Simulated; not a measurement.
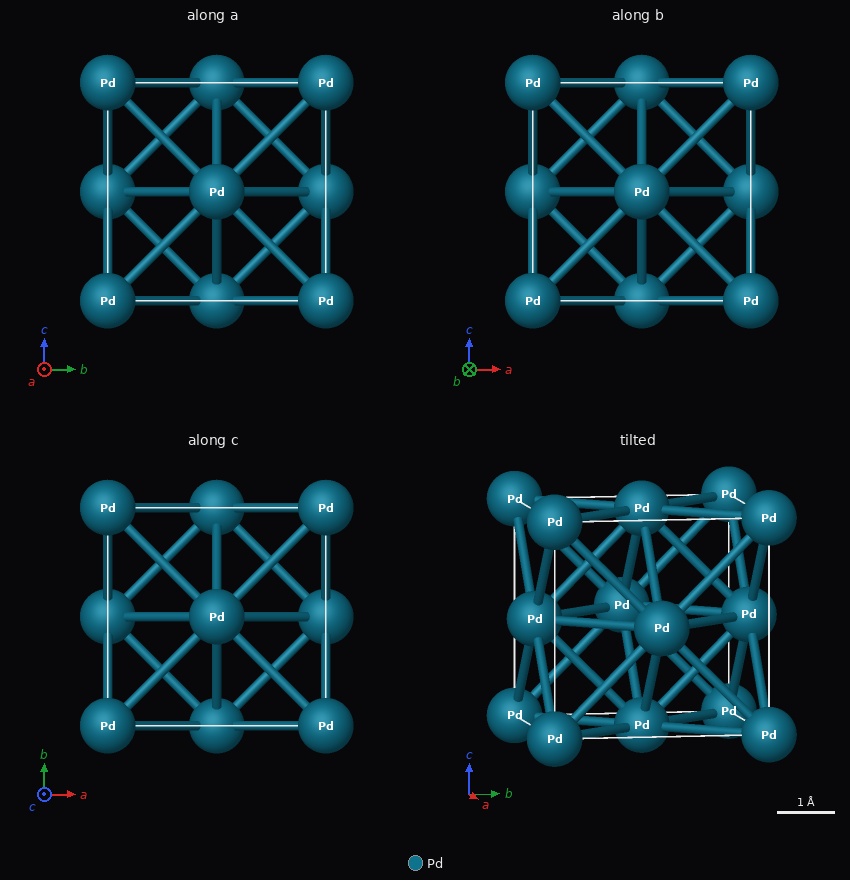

This ball-and-stick model is shown along the a axis, along the b axis, along the c axis and slightly off an axis. Lines trace the edges of the conventional unit cell.

Lattice parameters: a = 3.8746 Å, b = 3.8746 Å, c = 3.8746 Å, α = 90.000°, β = 90.000°, γ = 90.000°.

Express the structure as a CIF in P1 with every atom of the cell.

Answer.
```cif
data_structure
_symmetry_space_group_name_H-M 'P 1'
_symmetry_Int_Tables_number 1
_cell_length_a 3.8746
_cell_length_b 3.8746
_cell_length_c 3.8746
_cell_angle_alpha 90.000
_cell_angle_beta 90.000
_cell_angle_gamma 90.000
_cell_volume 58.17
loop_
_atom_site_label
_atom_site_type_symbol
_atom_site_fract_x
_atom_site_fract_y
_atom_site_fract_z
_atom_site_occupancy
Pd1 Pd 0.0000 0.0000 0.0000 1
Pd2 Pd 0.0000 0.5000 0.5000 1
Pd3 Pd 0.5000 0.0000 0.5000 1
Pd4 Pd 0.5000 0.5000 0.0000 1
```

Its origin is the standard structure of this element. The cell was then set to another volume. It went into a calculation with the program.

Time and hardware: the PBEsol single point behind this needed 1.2 s (wall time) on 4 threads (processor not recorded). The program was a development build.
